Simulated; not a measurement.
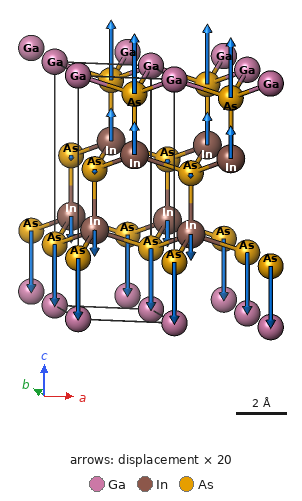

This is a relaxation of solid In$_{2}$GaAs$_{3}$ (a generated structure, set up in P3m1). The starting structure is drawn; blue arrows show the displacements (the part carried along by the change of the cell is left out), magnified 20 times.

The picture is a ball-and-stick view of the cell of the calculation, repeated 2 × 2 × 1 with one cell outlined, seen slightly off an axis.

The calculation used DFT, PBE, plane waves, PAW.

The input:
```yaml
crystal:
  lattice:
    - [4.0959278817, 0.0, 0.0]
    - [-2.0479639408, 3.5471775976, 0.0]
    - [0.0, 0.0, 10.0329333333]
  atoms:
    - { symbol: Ga, position: [0.0, 0.0, 0.0] }
    - { symbol: In, position: [0.6666666667, 0.3333333333, 0.6666666667] }
    - { symbol: In, position: [0.3333333333, 0.6666666667, 0.3333333333] }
    - { symbol: As, position: [0.6666666667, 0.3333333333, 0.9166666667] }
    - { symbol: As, position: [0.3333333333, 0.6666666667, 0.5833333333] }
    - { symbol: As, position: [0.0, 0.0, 0.25] }
kpoints:
  mp_grid: { grid: [6, 6, 2] }
hamiltonian:
  xc: pbe
scf:
  occupations: { method: fermi_dirac, width: 0.02 }
relax:
  f_tol: 0.005
  cell: {}
output:
  write_density: true
  write_potential: true
  elf: true
  volumetric_format: npy
```

Command:
```bash
dft run input.yaml --threads 4 --pin off --max-ram 6451MiB --backend cpu --events-out ev --progress --plain --runs-dir out
```

Question: Which element moves most?

Answer: Arsenic: up to 0.13 Å, against 0.07 Å for indium.

Question: Describe the change and its energy.

Answer: After 5 accepted moves (6 points after the start) the energy has fallen by 117 meV per atom. Largest force component: 1.4 eV/Å at the start, 0.0016 eV/Å at the end. The pressure goes from 9.65 to 0.01 GPa. The SCF was repeated once at an unchanged geometry on a basis and grid sized afresh for the cell, which shifted the energy by 0.8 meV per atom at most. The largest move relative to the cell is that of As6, 0.13 Å along −c. By element the largest moves are As 0.13 Å, In 0.07 Å. Ga stays in place. Cell: a = b 4.096 → 4.276 Å (+4.4 %), c 10.033 → 10.487 Å (+4.5 %). Volume +13.9 %. Some distances before and after: In2–As4 2.508 → 2.678 Å, In3–As5 2.508 → 2.666 Å, In2–As5 2.508 → 2.647 Å, In3–As6 2.508 → 2.644 Å. Bond angles that change, for instance: As4–Ga1–As6 109.5° → 106.9°, Ga1–As4–In2 109.5° → 106.9°, As4–Ga1–As4 109.5° → 111.9°. The space group stays P3m1 (No. 156). The run took 32 s on 4 threads of AMD EPYC (Zen 3), with other jobs on the host, peak memory 0.61 GiB.
